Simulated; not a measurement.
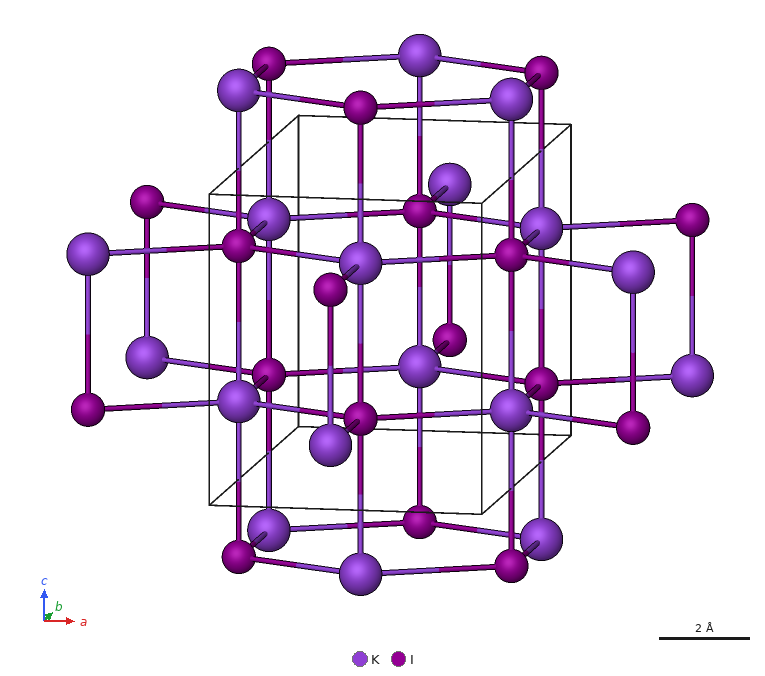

A ball-and-stick rendering, viewed slightly off an axis. Lines trace the edges of the conventional unit cell. Outside the box, the atoms bonded to those within are drawn.

KI, space group Cmcm (No. 63), a = 6.190 Å, b = 10.461 Å, c = 7.039 Å, α = 90.00°, β = 90.00°, γ = 90.00°. The structure comes from a structure type filled with these elements by a generator (whether the compound takes this form wasn't checked). The cell was then strained or its atoms displaced on purpose. A calculation with the program used it as input.

This one geometry was computed with an electronic-structure code (DFT, plane waves, PAW) at three levels of theory: r2SCAN, PBE and HSE06. It was relaxed with r2SCAN and then strained.

How does the band gap change with the level of theory?

PBE: a gap of 3.76 eV, direct; r2SCAN: a gap of 4.33 eV, direct; HSE06: a gap of 4.71 eV, direct.

Collect the results in a table.

| level | cutoff (eV) | k-mesh of the run's cell | gap (eV) | pressure (GPa) |
| --- | --- | --- | --- | --- |
| r2SCAN | 500 | 6×6×4 | 4.33 | -0.2 |
| PBE | 420 | 6×6×4 | 3.76 | 0.0 |
| HSE06 | 420 | 6×6×4 | 4.71 | -0.1 |

Gaps are taken on the k-mesh, the band path or extra points of each run.

Wall-clock times with 4 atoms in the input: PBE single point, 3.9 s; r2SCAN single point, 9.8 s; HSE06 single point, 6.6 min. They ran on 4 threads of Arm Neoverse V2. The times give a sense of scale, and aren't a controlled comparison. The hosts were shared with other jobs. The program was a development build.
